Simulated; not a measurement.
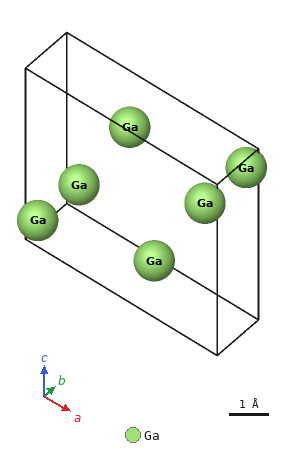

Crystalline Ga (built on the O_12 type) (coarse preliminary run), before the relaxation. Style: ball-and-stick. Shown: the conventional cell (2 times the calculation's cell), slightly off an axis. Lengths and directions refer to the drawn axes.

Case: O type (C2/m, No. 12).

Theory: DFT PBE, scalar-relativistic, plane waves, PAW.

The input:
```yaml
crystal:
  lattice:
    - [2.9358238797, -1.8632130452, 0.0]
    - [2.9358238797, 1.8632130452, 0.0]
    - [-2.1354301556, 0.0, 4.0730847836]
  atoms:
    - { symbol: Ga, position: [0.064, 0.064, 0.153] }
    - { symbol: Ga, position: [0.936, 0.936, 0.847] }
basis:
  ecutwfc: 420
kpoints:
  mp_grid: { grid: [6, 6, 4] }
hamiltonian:
  xc: pbe
scf:
  occupations: { method: gaussian, width: 0.1 }
  lower_state_search: "off"
output:
  forces: true
  stress: true
  eigenvalues: true
relax:
  adjacent_minimum: "off"
  f_tol: 0.04
  max_steps: 70
  cell: { stress_tol: 0.4 }
```

Q: What does the optimiser find from here?

A: The largest moves relative to the cell, 0.64 Å, are those of Ga1 and Ga2. Ga2 goes along [−2 0 −3]. Cell: a 5.872 → 4.350 Å (−25.9 %), b 3.726 → 4.110 Å (+10.3 %), c 4.599 → 4.887 Å (+6.3 %), β 117.7° → 114.2°. Volume −10.6 %. Among the contacts that change: Ga1–Ga2 4.607 → 2.812 Å, Ga1–Ga2 (another image) 1.250 → 2.626 Å, Ga1–Ga2 (another image) 3.603 → 2.886 Å, Ga1–Ga2 (another image) 3.458 → 2.759 Å. New near contacts form: Ga1–Ga2 (3.46 → 2.76 Å), Ga1–Ga2 (3.60 → 2.89 Å), Ga1–Ga2 (4.61 → 2.81 Å). The space group stays C2/m (No. 12). The energy falls by 34.222 eV per cell of the calculation in 23 accepted moves (30 points after the start). The largest force component goes from 130 to 0.01 eV/Å. The pressure goes from 190.24 to −0.20 GPa. The line search rejected the trial steps at points 11, 14, 17, 20, 27 of the run, counted from 0. The SCF was repeated twice at an unchanged geometry on a basis and grid sized afresh for the cell, which shifted the energy by 5.6 meV per cell of the calculation at most.

History of the run:

```tsv
step	E − E(0), meV/atom	largest force component, eV/Å	pressure, GPa	volume, Å³/atom	note
0	0.00	130.8676	190.24	22.280	
1	-13717.17	26.0116	46.58	22.657	
2	-15011.09	15.8360	28.09	23.465	
3	-16379.60	5.7821	10.31	22.692	
4	-16861.65	2.0056	3.19	22.046	
5	-17007.22	0.5201	0.15	21.845	
6	-17036.27	0.1809	-0.52	21.875	
7	-17063.53	0.0381	0.37	21.448	
8	-17056.46	0.0432	0.28	21.872	
9	-17053.93	0.0479	-0.03	22.043	
10	-17053.17	0.0495	-0.41	22.515	
11	-17048.43	0.3088	-0.42	22.597	rejected
12	-17063.47	0.0049	-0.19	22.231	
13	-17071.41	0.0424	0.05	21.958	
14	-17077.38	0.2000	0.59	21.579	rejected
15	-17076.69	0.0134	0.25	21.911	
16	-17077.13	0.0517	0.12	21.942	
17	-17065.56	0.1789	-0.72	22.336	rejected
18	-17074.83	0.0829	0.05	22.069	
19	-17074.82	0.0013	-0.01	22.084	
21	-17075.52	0.0069	-0.02	22.073	
22	-17075.11	0.0210	-0.08	22.105	
23	-17074.06	0.0146	-0.07	22.149	
24	-17073.63	0.0137	-0.09	22.168	
25	-17076.44	0.0137	-3.62	22.168	same geometry, new basis
26	-17103.52	0.2015	-0.68	20.324	
27	-17101.25	0.1420	2.76	18.851	rejected
28	-17110.91	0.0925	-0.14	19.909	
29	-17111.41	0.0102	-0.23	19.920	
30	-17110.77	0.0100	-0.20	19.920	same geometry, new basis
```

The structure at the end:

```
CELL_PARAMETERS angstrom
2.17139 -2.05517 -0.12281
2.17139 2.05517 -0.12281
-1.74978 0.00000 4.56274
ATOMIC_POSITIONS crystal
Ga 0.16045 0.16045 0.29356
Ga 0.83955 0.83955 0.70644
```

The end point in the same view:

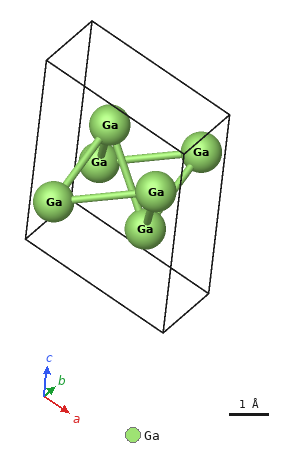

Run time: the PBE cell relaxation behind this (2 atoms in its input) took 92 s on one thread (processor not recorded). The program was a development build.
